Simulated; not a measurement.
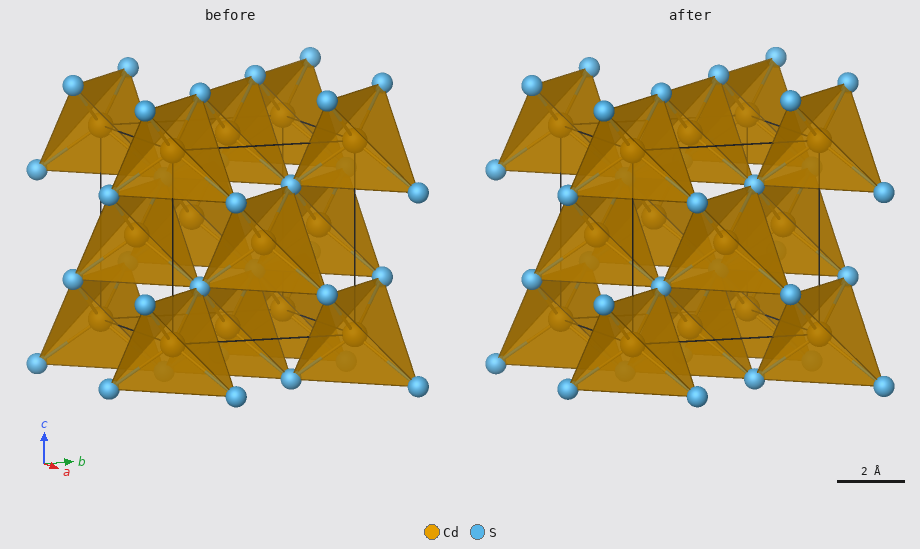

Left: crystalline CdS (built on the zincblende type) at its r2SCAN-relaxed geometry. Right: the same structure after one change, at the same scale. The picture is a polyhedral view of the conventional cell (4 times the calculation's cell), seen slightly off an axis. Lengths and directions refer to the drawn axes.

Theory: DFT, HSE06, plane waves, PAW. Set-up: plane-wave cutoff 420 eV; k-point mesh 6 × 6 × 6; occupations fixed; no spin polarisation.

Which change leads from the left to the right?

The cell is strained by +2.5 % along b and none across it (volume +2.5 %). The atoms were relaxed with r2SCAN under that strain, and this is a single point on that geometry.

What does the change do?

It costs 2.7 meV per atom. The pressure goes from 0.2 to −1.2 GPa. The principal stresses (compression positive) are −1.6 GPa along b and −1.0 GPa across it. All forces vanish by symmetry. Among the bonded contacts that change: Cd–S 2.545 → 2.567 Å. The space group (tolerance 0.01 Å) goes from F-43m (No. 216) to I-4m2 (No. 119).

Run times: of two timed runs behind this (HSE06 single point; inputs of 2 atoms), the shorter needed 90 s of wall time and the longer 1.7 min, on 2 threads of Intel Xeon Platinum 8259CL (Skylake/Cascade Lake). The hosts were shared with other jobs. The program was a development build.
